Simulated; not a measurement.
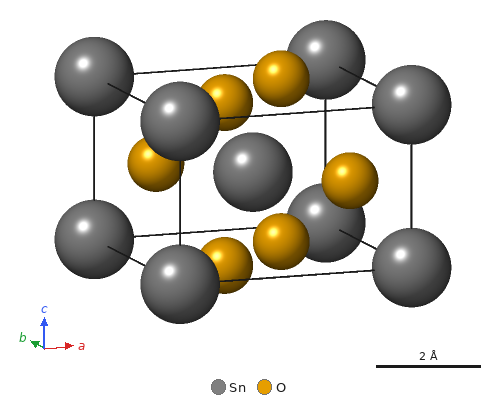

View slightly off an axis, drawn as a spheres-only model. Atoms at the boundary of the simulation cell (the box) are drawn once for each face, edge or corner they touch.

```xyz
6
Lattice="4.7602 0.0000 0.0000 0.0000 4.7602 0.0000 0.0000 0.0000 3.2008" Properties=species:S:1:pos:R:3 pbc="T T T"
Sn    0.0000    0.0000    0.0000
Sn    2.3801    2.3801    1.6004
O     1.4562    1.4562    0.0000
O     3.8363    0.9239    1.6004
O     0.9239    3.8363    1.6004
O     3.3040    3.3040    0.0000
```

Method: DFT r2SCAN, scalar-relativistic, plane waves, PAW; a kinetic-energy cutoff of 500 eV, the zone sampled with 6×6×10 points, Gaussian smearing of 0.05 eV, no spin polarisation.

List the Bader charges.

Sn +2.62 e; O -1.31 e.

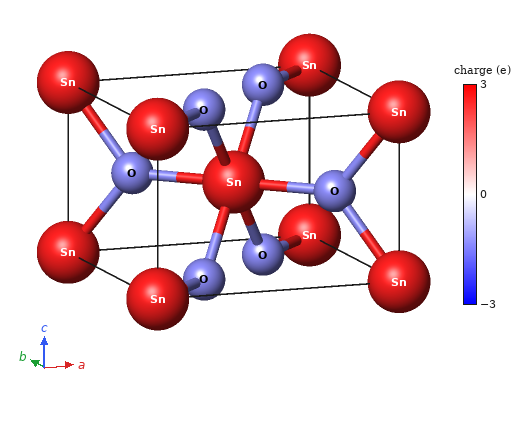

The atoms coloured by those charges.

The initial geometry was a structure type known for this compound. Earlier steps of the study, as a rule a relaxation of our own, may have changed the cell and positions, so they can lie some per cent off the listed ones. It went into a calculation with the program.

The r2SCAN single point behind this (6 atoms in its input) took 25 s of wall time on 4 threads of Intel Xeon Platinum 8488C (Sapphire Rapids), with a peak memory of 0.76 GiB. Launch command: `dft run input.yaml --threads 4 --pin off --max-ram 7168MiB --backend cpu --events-out ev --progress --plain --runs-dir out`. The host was shared, so the time is rough. The program was a development build.
